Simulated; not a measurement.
# The perfect armchair BP nanoribbon (N = 7, H edges)

Aim: is the armchair BP nanoribbon (N = 7, H edges) a metal or a semiconductor?

Main program and level: unnamed code; DFT PBE, plane waves, PAW; relaxation of a wire's period, in the first sound run; inputs show where later runs differ.

## 1. The structure

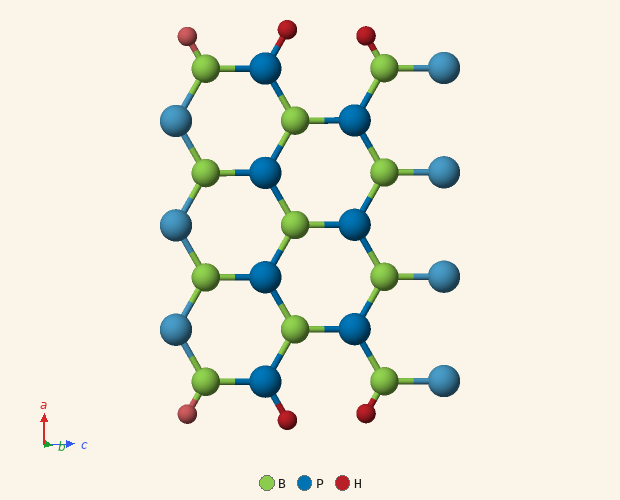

The cell as given, from the side, with the c axis across the page (boron green, phosphorus blue, hydrogen red). Some periodic images of atoms are drawn too.

The cell holds 18 atoms: 7 B, 7 P and 4 H. Cell: a = 19.055 Å, b = 7.000 Å, c = 5.580 Å, α = 90.0°, β = 90.0°, γ = 90.0°. Vacuum lies along a and b. The structure's axis is c.

## 2. Relaxing the period

Band widths follow the bond lengths, so the wire is relaxed first. The atoms and the third cell vector are free; the box across stays fixed as vacuum. A Fermi-Dirac smearing is set since the result may be a metal. The pressure printed is a third of the stress's trace over the whole box, vacuum included; only the stress along the axis is relaxed.

The input, input.yaml:

```yaml
crystal:
  lattice:
    - [19.055, 0.0, 0.0]
    - [0.0, 7.0, 0.0]
    - [0.0, 0.0, 5.58]
  atoms:
    - { symbol: B, position: [0.246398061, 0.5, 0.0] }
    - { symbol: B, position: [0.415467308, 0.5, 0.0] }
    - { symbol: B, position: [0.584536555, 0.5, 0.0] }
    - { symbol: B, position: [0.753605802, 0.5, 0.0] }
    - { symbol: P, position: [0.246398061, 0.5, 0.333333333] }
    - { symbol: P, position: [0.415467308, 0.5, 0.333333333] }
    - { symbol: P, position: [0.584536555, 0.5, 0.333333333] }
    - { symbol: P, position: [0.753605802, 0.5, 0.333333333] }
    - { symbol: H, position: [0.183678824, 0.5, 0.456989247] }
    - { symbol: H, position: [0.816325039, 0.5, 0.456989247] }
    - { symbol: B, position: [0.330932685, 0.5, 0.5] }
    - { symbol: B, position: [0.500001932, 0.5, 0.5] }
    - { symbol: B, position: [0.669071179, 0.5, 0.5] }
    - { symbol: P, position: [0.330932685, 0.5, 0.833333333] }
    - { symbol: P, position: [0.500001932, 0.5, 0.833333333] }
    - { symbol: P, position: [0.669071179, 0.5, 0.833333333] }
    - { symbol: H, position: [0.194132031, 0.5, 0.896953405] }
    - { symbol: H, position: [0.805871833, 0.5, 0.896953405] }
kpoints:
  mp_grid: { grid: [1, 1, 15] }
scf:
  occupations: { method: fermi_dirac, width: 0.05 }
hamiltonian:
  xc: pbe
relax:
  cell: { fix: [a, b, alpha, beta, gamma] }
  max_steps: 45
  f_tol: 0.03
```

On the command line:

```bash
> dft run input.yaml --threads 4 --pin off --max-ram 16384MiB --backend cpu --events-out ev --progress --plain --runs-dir out
```

Numbers of over 12 decimals in the logs are rounded to 6 here.

The program printed:

```text
Engine: dft, aarch64-unknown-linux-gnu
Pseudopotentials: kind: paw
Pseudopotential: B, paw, valence charge 3, recommended cutoff 420 eV (normal), B.paw
Pseudopotential: P, paw, valence charge 5, recommended cutoff 420 eV (normal), P.paw
Pseudopotential: H, paw, valence charge 1, recommended cutoff 420 eV (normal), H.paw
Functional definition: PBE
  parameter kappa = 0.804
  parameter beta = 0.066725
  exchange = pbe_x(kappa = kappa, mu = beta*pi^2/3)
  correlation = pbe_c(beta = beta)
Crystal: 18 atoms, lattice volume = 744.288 Å³
Basis set: ecut = 420 eV, 14555 PW (Γ), exchange–correlation on 256×96×80 points (8 copies of the dense FFT grid, shifted against one another)
Bands: 48, of which v1, the nominal top of the filled ones, is band 30 counted from 1 (29 counted from 0)
Symmetry: 4 space group operations
Space group: Pmm2 (ITA 25), of the structure as read, at distance tolerance 9.1e-5 Å
k-points: 8 of 15 (time reversal used)
Non-local potential: B, projectors of the file, l = 0: 2, l = 1: 2, l = 2: 1
Non-local potential: P, projectors of the file, l = 0: 2, l = 1: 2, l = 2: 2
Non-local potential: H, projectors of the file, l = 0: 2, l = 1: 1
PAW form: soft (Blöchl's): semilocal exchange-correlation on the pseudo side does not see the compensation charge
PAW one-centre angular grid: B, 110 points (default); XC on 64 Gauss nodes
PAW one-centre angular grid: P, 110 points (default); XC on 64 Gauss nodes
PAW one-centre angular grid: H, 110 points (default); XC on 64 Gauss nodes
Initial density: superposition of atomic densities (neutral atoms: chi_scale 0, normalization atom), corrected by the library's trained network
Initial wavefunctions: pseudopotential atomic-orbital guess
Functional: x = pbe(κ = 0.804, μ = 0.219515), c = pbe(β = 0.066725)
SCF iter   1: F=—  HF=-6444.183701 eV  |F-HF|=—  |Δ(HF+E_count)|=         —  Δρ=1.59e-3  dr2=4.68e-2  ethr=1.77e-3  ⟨swp⟩=9.1  Hψ=2402  notcnv=0  defer=43
preconditioner: auto → Resta (q_TF=auto, 1.793 Å⁻¹)  ε∞=2.2  [insulator: Δε(μ)=1.370 eV  Ē_g=9.772 eV  σ=0.050 eV  W_gap=1.00  n_scr=74 (ndim 8)  ℏωp=10.5 eV  f_vac=0.555  D(μ)=0.00/eV (n_scr^D=0)  ε∞_Penn≈2.2  vacuum switching on, ρ_ref=6.9e-3 e/Å³]
SCF iter   2: F=—  HF=-6444.195241 eV  |F-HF|=—  |Δ(HF+E_count)|=   1.15e-2  Δρ=7.66e-4  dr2=1.29e-2  ethr=7.80e-5  ⟨swp⟩=3.5  Hψ=697  notcnv=0  defer=71
SCF iter   3: F=—  HF=-6444.198436 eV  |F-HF|=—  |Δ(HF+E_count)|=   3.19e-3  Δρ=4.42e-4  dr2=6.67e-3  ethr=2.15e-5  ⟨swp⟩=2.0  Hψ=499  notcnv=0  defer=71
SCF iter   4: F=—  HF=-6444.199497 eV  |F-HF|=—  |Δ(HF+E_count)|=   1.06e-3  Δρ=1.39e-4  dr2=4.06e-4  ethr=1.11e-5  ⟨swp⟩=2.5  Hψ=477  notcnv=0  defer=71
SCF iter   5: F=—  HF=-6444.199642 eV  |F-HF|=—  |Δ(HF+E_count)|=   1.45e-4  Δρ=6.09e-5  dr2=3.69e-5  ethr=6.77e-7  ⟨swp⟩=3.1  Hψ=637  notcnv=0  defer=71
SCF iter   6: F=—  HF=-6444.199530 eV  |F-HF|=—  |Δ(HF+E_count)|=   1.12e-4  Δρ=2.04e-5  dr2=5.35e-6  ethr=6.15e-8  ⟨swp⟩=2.1  Hψ=590  notcnv=0  defer=71
SCF iter   7: F=—  HF=-6444.199540 eV  |F-HF|=—  |Δ(HF+E_count)|=   1.04e-5  Δρ=5.95e-6  dr2=2.81e-7  ethr=8.91e-9  ⟨swp⟩=2.0  Hψ=495  notcnv=0  defer=71
SCF iter   8: F=-6444.199541 eV  HF=-6444.199541 eV  |F-HF|=7.46e-8  |Δ(HF+E_count)|=   1.17e-6  Δρ=2.01e-6  dr2=3.22e-8  ethr=1.67e-10  ⟨swp⟩=5.4  Hψ=1299  notcnv=0
SCF 1 converged in 8 iterations: F = -6444.199541 eV  dr2 = 3.22e-8
  greatest PAW one-centre occupation: 0.775 electrons in one spin orbital (limit 2), on the P atom at site 14 (counted from 0), in its partial waves of l = 0
relax step   1: F+E_penalty+E_count = -6444.19954129 eV  Δ(F+E_penalty+E_count) = +0.000e0 eV  max|allowed force component| = 1.377e0 eV/Å  Δτ_max = 0.0000 Å  P = -0.020 GPa  Ω = 744.288 Å³  fix = [a, b, alpha, beta, gamma]  reactions: a +0.016, b +0.320 GPa  (8 SCF iters, dr2 threshold 1.00e-7 eV, accepted)
Crystal: 18 atoms, lattice volume = 746.022 Å³
Basis set: ecut = 420 eV, 14619 PW (Γ), exchange–correlation on 256×96×80 points (8 copies of the dense FFT grid, shifted against one another)
Initial density: handed on by an earlier stage of this run
Initial wavefunctions: those handed on with the density
iter 1 solved again at ethr=9.57e-5 eV; its pass at ethr=3.10e-3 eV (dr2=5.74e-2 eV) is discarded
SCF iter   1: F=—  HF=-6444.372254 eV  |F-HF|=—  |Δ(HF+E_count)|=         —  Δρ=3.80e-3  dr2=5.76e-2  ethr=9.57e-5  ⟨swp⟩=4.8  Hψ=2148  notcnv=0  defer=1
preconditioner: auto → Resta (q_TF=auto, 1.792 Å⁻¹)  ε∞=2.2  [insulator: Δε(μ)=1.351 eV  Ē_g=9.795 eV  σ=0.050 eV  W_gap=1.00  n_scr=74 (ndim 8)  ℏωp=10.5 eV  f_vac=0.554  D(μ)=0.00/eV (n_scr^D=0)  ε∞_Penn≈2.2  vacuum switching on, ρ_ref=7.0e-3 e/Å³]
SCF iter   2: F=—  HF=-6444.362852 eV  |F-HF|=—  |Δ(HF+E_count)|=   9.40e-3  Δρ=1.80e-3  dr2=1.24e-2  ethr=9.57e-5  ⟨swp⟩=1.9  Hψ=506  notcnv=0
SCF iter   3: F=—  HF=-6444.361688 eV  |F-HF|=—  |Δ(HF+E_count)|=   1.16e-3  Δρ=3.29e-4  dr2=1.84e-3  ethr=2.06e-5  ⟨swp⟩=2.9  Hψ=676  notcnv=0
SCF iter   4: F=—  HF=-6444.361298 eV  |F-HF|=—  |Δ(HF+E_count)|=   3.90e-4  Δρ=9.04e-5  dr2=6.00e-5  ethr=3.07e-6  ⟨swp⟩=2.0  Hψ=532  notcnv=0
SCF iter   5: F=—  HF=-6444.361136 eV  |F-HF|=—  |Δ(HF+E_count)|=   1.62e-4  Δρ=3.10e-5  dr2=4.61e-5  ethr=1.00e-7  ⟨swp⟩=2.0  Hψ=598  notcnv=0
SCF iter   6: F=—  HF=-6444.361130 eV  |F-HF|=—  |Δ(HF+E_count)|=   6.34e-6  Δρ=1.14e-5  dr2=3.06e-6  ethr=7.68e-8  ⟨swp⟩=2.0  Hψ=456  notcnv=0
SCF iter   7: F=-6444.361130 eV  HF=-6444.361130 eV  |F-HF|=5.73e-8  |Δ(HF+E_count)|=   7.76e-8  Δρ=4.62e-6  dr2=1.48e-7  ethr=3.00e-9  ⟨swp⟩=5.0  Hψ=1221  notcnv=0
SCF 2 converged in 7 iterations: F = -6444.361130 eV  dr2 = 1.48e-7
  greatest PAW one-centre occupation: 0.775 electrons in one spin orbital (limit 2), on the P atom at site 6 (counted from 0), in its partial waves of l = 0
relax step   2: F+E_penalty+E_count = -6444.36112975 eV  Δ(F+E_penalty+E_count) = -1.616e-1 eV  max|allowed force component| = 5.547e-1 eV/Å  Δτ_max = 0.0753 Å  P = -0.005 GPa  Ω = 746.022 Å³  energy of the carried Pulay correction = -4.110e-4 eV  fix = [a, b, alpha, beta, gamma]  reactions: a +0.051, b +0.314 GPa  (7 SCF iters, dr2 threshold 1.80e-6 eV, accepted)
Crystal: 18 atoms, lattice volume = 744.801 Å³
Basis set: ecut = 420 eV, 14571 PW (Γ), exchange–correlation on 256×96×80 points (8 copies of the dense FFT grid, shifted against one another)
iter 1 solved again at ethr=1.90e-5 eV; its pass at ethr=3.10e-3 eV (dr2=1.14e-2 eV) is discarded
SCF iter   1: F=—  HF=-6444.387539 eV  |F-HF|=—  |Δ(HF+E_count)|=         —  Δρ=1.47e-3  dr2=1.33e-2  ethr=1.90e-5  ⟨swp⟩=3.6  Hψ=1665  notcnv=0
preconditioner: auto → Resta (q_TF=auto, 1.793 Å⁻¹)  ε∞=2.2  [insulator: Δε(μ)=1.350 eV  Ē_g=9.811 eV  σ=0.050 eV  W_gap=1.00  n_scr=74 (ndim 8)  ℏωp=10.5 eV  f_vac=0.553  D(μ)=0.00/eV (n_scr^D=0)  ε∞_Penn≈2.2  vacuum switching on, ρ_ref=7.0e-3 e/Å³]
SCF iter   2: F=—  HF=-6444.384297 eV  |F-HF|=—  |Δ(HF+E_count)|=   3.24e-3  Δρ=6.06e-4  dr2=1.52e-3  ethr=1.90e-5  ⟨swp⟩=3.0  Hψ=649  notcnv=0
SCF iter   3: F=—  HF=-6444.383892 eV  |F-HF|=—  |Δ(HF+E_count)|=   4.05e-4  Δρ=1.83e-4  dr2=1.86e-4  ethr=2.53e-6  ⟨swp⟩=3.0  Hψ=641  notcnv=0
SCF iter   4: F=—  HF=-6444.383884 eV  |F-HF|=—  |Δ(HF+E_count)|=   7.90e-6  Δρ=4.87e-5  dr2=6.69e-5  ethr=3.11e-7  ⟨swp⟩=2.6  Hψ=578  notcnv=0
SCF iter   5: F=—  HF=-6444.383875 eV  |F-HF|=—  |Δ(HF+E_count)|=   8.67e-6  Δρ=1.97e-5  dr2=6.60e-6  ethr=1.12e-7  ⟨swp⟩=2.0  Hψ=459  notcnv=0
SCF iter   6: F=-6444.383875 eV  HF=-6444.383875 eV  |F-HF|=9.27e-8  |Δ(HF+E_count)|=   4.63e-7  Δρ=6.81e-6  dr2=3.32e-7  ethr=3.00e-9  ⟨swp⟩=5.8  Hψ=1284  notcnv=0
SCF 3 converged in 6 iterations: F = -6444.383875 eV  dr2 = 3.32e-7
relax step   3: F+E_penalty+E_count = -6444.38387492 eV  Δ(F+E_penalty+E_count) = -2.275e-2 eV  max|allowed force component| = 3.824e-2 eV/Å  Δτ_max = 0.0242 Å  P = +0.098 GPa  Ω = 744.801 Å³  energy of the carried Pulay correction = -1.215e-4 eV  fix = [a, b, alpha, beta, gamma]  reactions: a -0.011, b +0.313 GPa  (6 SCF iters, dr2 threshold 1.80e-6 eV, accepted)
[...]
relax step   4: F+E_penalty+E_count = -6444.38403230 eV  Δ(F+E_penalty+E_count) = -1.574e-4 eV  max|allowed force component| = 3.494e-3 eV/Å  Δτ_max = 0.0023 Å  P = +0.106 GPa  Ω = 744.830 Å³  energy of the carried Pulay correction = -1.284e-4 eV  fix = [a, b, alpha, beta, gamma]  reactions: a +0.006, b +0.312 GPa  (5 SCF iters, dr2 threshold 9.14e-8 eV, accepted)
Initial wavefunctions: pseudopotential atomic-orbital guess (no wavefunctions were taken with the density)
iter 1 solved again at ethr=6.35e-7 eV; its pass at ethr=3.10e-3 eV (dr2=3.81e-4 eV) is discarded
SCF iter   1: F=—  HF=-6444.384224 eV  |F-HF|=—  |Δ(HF+E_count)|=         —  Δρ=6.15e-6  dr2=5.10e-8  ethr=6.35e-7  ⟨swp⟩=7.1  Hψ=3674  notcnv=0  defer=5
eigensolver tolerance schedule: the retry pair's looser diagonalisation over-reported the residual by 7465.87 of it (diagonalisation noise at an unbounded share of the residual, at the tolerance the schedule requests for it); recorded, not acted on — ethr = c·dr2/N_el stays at c = 1.0e-1
preconditioner: auto → Resta (q_TF=auto, 1.793 Å⁻¹)  ε∞=2.2  [insulator: Δε(μ)=1.357 eV  Ē_g=9.809 eV  σ=0.050 eV  W_gap=1.00  n_scr=74 (ndim 8)  ℏωp=10.5 eV  f_vac=0.553  D(μ)=0.00/eV (n_scr^D=0)  ε∞_Penn≈2.2  vacuum switching on, ρ_ref=7.0e-3 e/Å³]
SCF iter   2: F=—  HF=-6444.384092 eV  |F-HF|=—  |Δ(HF+E_count)|=   1.32e-4  Δρ=3.18e-6  dr2=1.90e-8  ethr=8.50e-11  ⟨swp⟩=4.0  Hψ=973  notcnv=0  defer=3
SCF iter   3: F=—  HF=-6444.384107 eV  |F-HF|=—  |Δ(HF+E_count)|=   1.50e-5  Δρ=1.59e-6  dr2=7.35e-9  ethr=3.17e-11  ⟨swp⟩=2.0  Hψ=524  notcnv=0  defer=3
SCF iter   4: F=—  HF=-6444.384112 eV  |F-HF|=—  |Δ(HF+E_count)|=   5.00e-6  Δρ=2.15e-7  dr2=8.53e-10  ethr=1.23e-11  ⟨swp⟩=2.4  Hψ=589  notcnv=0  defer=3
SCF iter   5: F=-6444.384112 eV  HF=-6444.384112 eV  |F-HF|=2.42e-7  |Δ(HF+E_count)|=   3.03e-8  Δρ=1.20e-7  dr2=3.79e-11  ethr=1.00e-12  ⟨swp⟩=4.0  Hψ=1522  notcnv=0
SCF 5 converged in 5 iterations: F = -6444.384112 eV  dr2 = 3.79e-11
relax step   5: F+E_penalty+E_count = -6444.38411204 eV  Δ(F+E_penalty+E_count) = -7.974e-5 eV  max|allowed force component| = 3.457e-3 eV/Å  Δτ_max = 0.0000 Å  P = +0.106 GPa  Ω = 744.830 Å³  fix = [a, b, alpha, beta, gamma]  reactions: a +0.005, b +0.309 GPa  stress off target by 3.01e-3 GPa on what of the cell is left free  SCF on the basis re-selected at this cell (its energy is not comparable with the rows above)  (5 SCF iters)
basis re-selected at this cell: Δ(F+E_penalty+E_count) = -7.974e-5 eV, ΔP = -0.001 GPa vs the last step (what re-selecting the basis moved, of the pressure what is left beyond the Pulay correction that the steps carried, after the strain that the cell walked since its last selection, with what the two solves' SCF thresholds leave and, on support functions, any second-order correction that the steps lacked; it is no m [...]
SCF converged after 5 iterations
Free energy (F): -6444.384112 eV
Harris-Foulkes:  -6444.384112 eV  (|F-HF|=2.42e-7)
Internal energy: -6444.384111 eV  (E = F + TS)
E sigma→0 (E₀):  -6444.384112 eV
Entropy (-TS):   -0.000001 eV (-0.000 meV/atom)
Fermi energy:    -1.211656 eV
--- Per-component energies (eV) ---
  E_band       = -457.883150
  E_kinetic    = 881.776077
  E_local      = -6930.068785  (includes V_loc(G=0)·N_el)
  E_nonlocal   = 328.645297
  E_hartree    = 3033.174006
  E_xc         = -685.498413
  E_vxc        = -729.556478  (∫ρ·V_xc dr)
  E_paw        = -4538.886734  (= ΣΔE_a)
  E_vpaw       = -75.022394  (= ΣTr[D̂ρ^β])
  E_aug_tail   = -0.005043  (compensation charges beyond the density's cutoff)
  E_ewald      = 1466.479482
  E_smearing   = -0.000001  (= −TS)
  E_closure    = 0.000000  (closes the sum)
  Σ components = -6444.384112   (vs F -6444.384112, Δ=0.00e0)
--- Forces (eV/Å), atoms counted from 1 ---
  atom   1  B      0.00313970    -0.00000000     0.00065440
  atom   2  B     -0.00257373     0.00000000    -0.00077077
  atom   3  B      0.00257373    -0.00000000    -0.00077077
  atom   4  B     -0.00313970     0.00000000     0.00065440
  atom   5  P     -0.00345655     0.00000000     0.00118822
  atom   6  P      0.00096853    -0.00000000    -0.00086955
  atom   7  P     -0.00096853     0.00000000    -0.00086955
  atom   8  P      0.00345655    -0.00000000     0.00118822
  atom   9  H      0.00124388    -0.00000000    -0.00028526
  atom  10  H     -0.00124388     0.00000000    -0.00028526
  atom  11  B     -0.00082123     0.00000000    -0.00073777
  atom  12  B      0.00000000     0.00000000    -0.00108264
  atom  13  B      0.00082123    -0.00000000    -0.00073777
  atom  14  P      0.00105222    -0.00000000     0.00086514
  atom  15  P     -0.00000000     0.00000000     0.00179901
  atom  16  P     -0.00105222     0.00000000     0.00086514
  atom  17  H     -0.00237729     0.00000000    -0.00040544
  atom  18  H      0.00237729    -0.00000000    -0.00040544
  max |Σ_I F_I| component: 5.70e-6 eV/Å
--- Stress (GPa, compression-positive) ---
        0.005168      -0.000000       0.000000
       -0.000000       0.309442      -0.000000
        0.000000      -0.000000       0.003013
  P = ⅓ Tr σ = 0.1059 GPa (1.059 kbar)
--- Relaxed structure (4 steps of the walk, 4 accepted, 1 SCFs on fresh bases) ---
  F+E_penalty+E_count = -6444.38411204 eV   max|allowed force component| = 3.457e-3 eV/Å   (the final SCF, on the basis selected at the relaxed cell)
  cell:  # Å, volume = 744.8297 Å³
    - [19.055, 0.0, 0.0]
    - [0.0, 7.0, 0.0]
    - [0.0, 0.0, 5.584059]
  atoms:
    - { symbol: B, position: [0.246748, 0.500000, 0.000150641] }
    - { symbol: B, position: [0.415556, 0.500000, 0.00176912] }
    - { symbol: B, position: [0.584444, 0.500000, 0.00176912] }
    - { symbol: B, position: [0.753252, 0.500000, 0.000150641] }
    - { symbol: P, position: [0.250500, 0.500000, 0.324643] }
    - { symbol: P, position: [0.415771, 0.500000, 0.335060] }
    - { symbol: P, position: [0.584229, 0.500000, 0.335060] }
    - { symbol: P, position: [0.749500, 0.500000, 0.324643] }
    - { symbol: H, position: [0.186684, 0.500000, 0.452407] }
    - { symbol: H, position: [0.813316, 0.500000, 0.452407] }
    - { symbol: B, position: [0.331798, 0.500000, 0.503079] }
    - { symbol: B, position: [0.5, 0.500000, 0.503041] }
    - { symbol: B, position: [0.668202, 0.500000, 0.503079] }
    - { symbol: P, position: [0.331157, 0.500000, 0.836615] }
    - { symbol: P, position: [0.5, 0.500000, 0.835215] }
    - { symbol: P, position: [0.668843, 0.500000, 0.836615] }
    - { symbol: H, position: [0.191669, 0.500000, 0.897757] }
    - { symbol: H, position: [0.808331, 0.500000, 0.897757] }
```

Wall time 33 s (4 threads of Arm Neoverse V1, shared host); peak memory 1.1 GiB.

The steps of the relaxation:

| step | energy less that of the first step (eV) | largest force component (eV/Å) | pressure (GPa) | volume (Å³) |
| --- | --- | --- | --- | --- |
| 1 | 0.0000 | 1.3772 | -0.02 | 744.29 |
| 2 | -0.1616 | 0.5547 | 0.00 | 746.02 |
| 3 | -0.1843 | 0.0382 | 0.10 | 744.80 |
| 4 | -0.1845 | 0.0035 | 0.11 | 744.83 |
| 5* | -0.1846 | 0.0035 | 0.11 | 744.83 |

Relaxation steps marked * repeat the geometry before them on a plane-wave basis chosen anew for their cell, so energy and pressure can jump there.

Forces are held to the 4 operations that the run works with; a distortion that breaks them can't arise in this run.

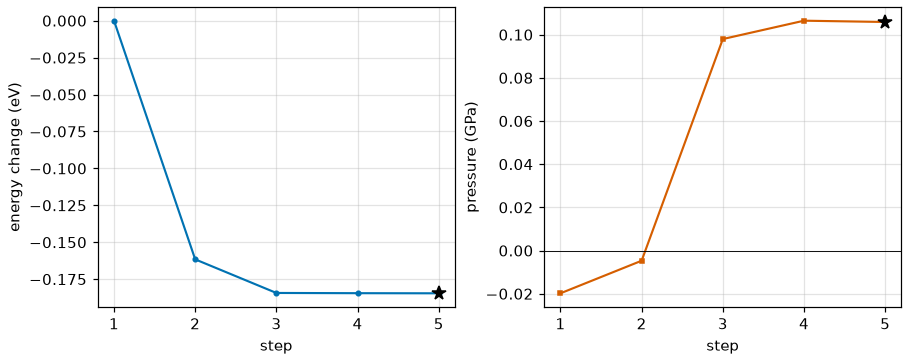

Energy and pressure along the relaxation. Stars mark steps on a basis chosen anew.

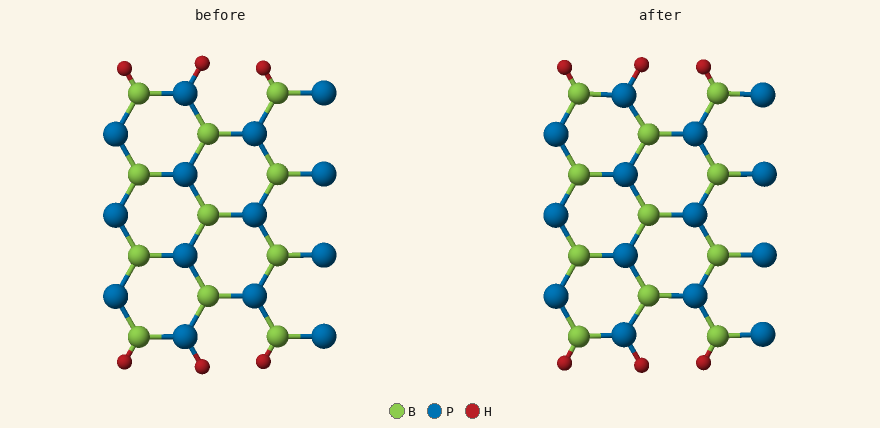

The structure before and after the relaxation, drawn at the same scale.

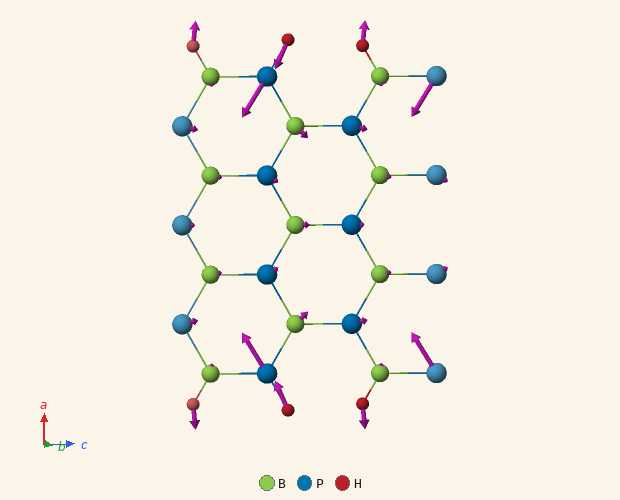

Displacements in the relaxation, exaggerated, measured against the changing cell; the longest in the cell stands for 0.09 Å. Some periodic images of atoms are drawn too.

| cell as run | before | after | change |
| --- | --- | --- | --- |
| c (Å) | 5.580 | 5.584 | +0.1 % |

The atoms that moved most (Å, along periodic axes as changes of fractional coordinates times the final cell, across vacuum about the mean position):

| atom | dx | dy | dz | length |
| --- | --- | --- | --- | --- |
| P5 | 0.078 | 0.000 | -0.049 | 0.092 |
| P8 | -0.078 | 0.000 | -0.049 | 0.092 |
| H9 | 0.057 | 0.000 | -0.026 | 0.063 |
| H10 | -0.057 | 0.000 | -0.026 | 0.063 |
| H17 | -0.047 | 0.000 | 0.004 | 0.047 |
| H18 | 0.047 | 0.000 | 0.004 | 0.047 |
| B13 | -0.017 | 0.000 | 0.017 | 0.024 |
| B11 | 0.017 | 0.000 | 0.017 | 0.024 |

Numbers from this step:

| Item | Value |
| --- | --- |
| cell length along the wire | 5.584 Å |

The cell's length comes to 5.584 Å with spin left out.

(Part 1 of 3 ends here.)

[Logs are printed without paths, hosts, clocks, repeated set-up lines and the standing remarks that a program may print on its own settings, such as how far it seeks lower states.]

[Hosts, paths, dates, database ids (printed as entryN), source tags and the programs' standing remarks are cut or masked in the printed files.]
